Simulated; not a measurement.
# GaAs: what the fields show

Input file:

```
crystal:
  lattice:
    - [3.60640121, 0.0, 0.0]
    - [-1.8032006, 3.12323506, 0.0]
    - [0.0, 0.0, 3.57319416]
  atoms:
    - { symbol: Ga, position: [0.33333333, 0.66666667, 0.5] }
    - { symbol: As, position: [0.0, 0.0, 0.0] }
hamiltonian:
  xc: hse06
  pseudopotentials: { kind: paw_fr }
magnetization:
  noncollinear: true
  spin_orbit: true
kpoints:
  mp_grid: { grid: [4, 4, 4] }
scf:
  occupations: { method: fermi_dirac, width: 0.05 }
output:
  forces: true
  stress: true
  eigenvalues: true
  write_density: true
  write_potential: true
  elf: true
  volumetric_format: npy
```

Below, planes, directions and counts refer to the conventional cell (a = 3.61 Å, b = 3.61 Å, c = 3.57 Å, α = 90.00°, β = 90.00°, γ = 120.00°).

Space group P-6m2; a cell that goes back to a database of computed crystals (as listed there, or changed since), not necessarily the ambient phase; a generated structure, not necessarily the stable one; computed pressure about −2 GPa in this cell.

Method: Kohn-Sham DFT of a periodic cell, HSE06, spin-orbit coupling, built-in PAW.

Core electrons are frozen (PAW), and the valence fields are smoothed inside the atomic spheres.

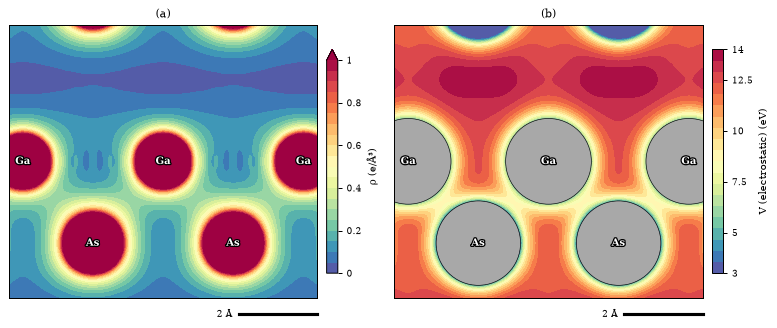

Figure 1. (a) valence charge density (pseudo); (b) electrostatic potential (local pseudopotential plus Hartree) felt by an electron on the (110) plane of the conventional cell. Grey discs cover the atomic cores in the potential map.

### Read the bonding off the picture.

The plane passes through Ga and As nuclei. Ga–As (2.74 Å): ρ at the midpoint is about 0.29 e/Å³. Between the atoms the lowest density in this plane is 0.04 e/Å³. Outside the cores the potential energy rises away from the atoms and is highest about 2.1 Å from the nearest atoms; its zero is arbitrary.

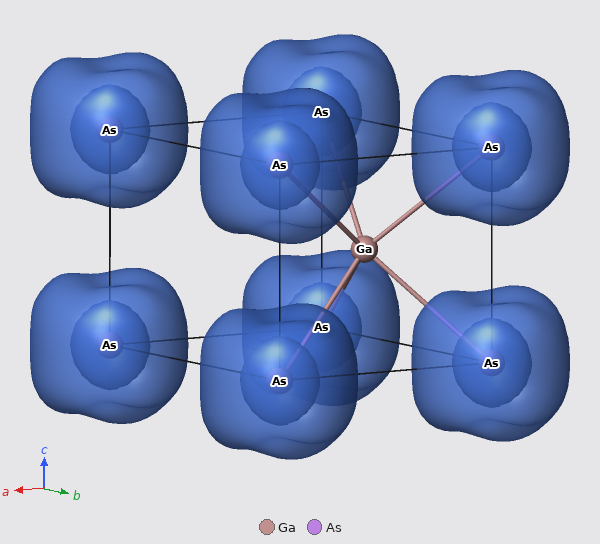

Figure 2. Isosurface of the ELF at 0.55 (blue), seen at an oblique angle. Only the valence region is drawn (cores and ρ < 0.01 e/Å³ removed). Sticks mark near contacts.

### What do the ELF domains correspond to?

At this value the surface marks out one region wrapped around As (its valence shell), counted in one cell of 2 atoms. Any copies at cell faces, edges or corners count once.


Ga–As (2.74 Å): the ELF is about 0.60 at the midpoint.

### Does the calculation make it a metal, or give it a gap?

It is metallic or semimetallic at this level of theory: no gap opens.

Timing: the HSE06 single point with spin-orbit coupling behind this (2 atoms in its input) took 67 s on one NVIDIA H100 GPU, with 2 threads of AMD EPYC 7R13 (Zen 3). The host was shared with other jobs. The program was a development build.
